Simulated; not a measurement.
Given this structure, the input geometry of an electronic-structure calculation (not necessarily at equilibrium); the starting structure was generated, so it need not be a known form of this composition, written in its standard cell:

```cif
data_structure
_symmetry_space_group_name_H-M 'P 1'
_symmetry_Int_Tables_number 1
_cell_length_a 5.6430
_cell_length_b 5.6430
_cell_length_c 5.6430
_cell_angle_alpha 90.000
_cell_angle_beta 90.000
_cell_angle_gamma 90.000
_cell_volume 179.69
loop_
_atom_site_label
_atom_site_type_symbol
_atom_site_fract_x
_atom_site_fract_y
_atom_site_fract_z
_atom_site_occupancy
Te1 Te 0.00000 0.00000 0.00000 1
O1 O 0.25000 0.75000 0.75000 1
O2 O 0.25000 0.25000 0.75000 1
Te2 Te 0.00000 0.50000 0.50000 1
O3 O 0.25000 0.25000 0.25000 1
O4 O 0.25000 0.75000 0.25000 1
Te3 Te 0.50000 0.00000 0.50000 1
O5 O 0.75000 0.75000 0.25000 1
O6 O 0.75000 0.25000 0.25000 1
Te4 Te 0.50000 0.50000 0.00000 1
O7 O 0.75000 0.25000 0.75000 1
O8 O 0.75000 0.75000 0.75000 1
```

What does the kinematic electron diffraction pattern along [111] look like at 100 kV (B = 1 Å²)?

Answer. The spots form a hexagonal net with both shortest vectors at d = 2.00 Å, 60.0° apart. They are -2 2 0 and -2 0 2. The pattern has symmetry 6mm. The lattice centring (F) removes all reflections that break h + k = 2n, h + l = 2n.

Strongest reflections with d > 0.80 Å, one of each family (|F|² from tabulated Gaussian fits of the electron scattering factors, times a small damping for the curvature of the Ewald sphere):

```json
{"hkl": "2 0 -2", "d (Å)": "1.995", "I (strongest = 100)": "100"}
{"hkl": "4 -2 -2", "d (Å)": "1.152", "I (strongest = 100)": "23"}
{"hkl": "4 0 -4", "d (Å)": "0.998", "I (strongest = 100)": "14"}
```

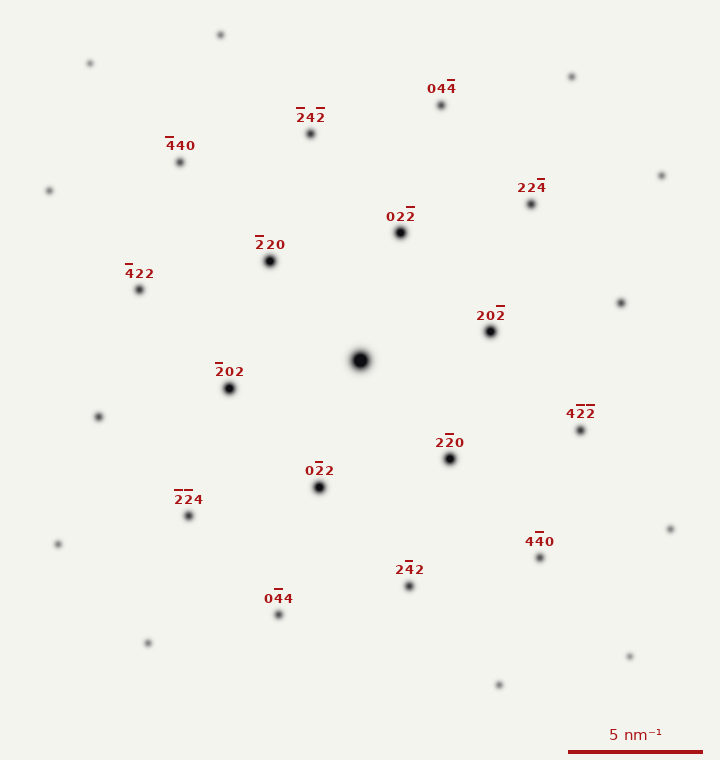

Calculated pattern, seen from the source side with [111] pointing towards the source.

Cost: the PBEsol single point behind this (3 atoms in its input) took 1.2 s on 4 threads (processor not recorded). The program was a development build.
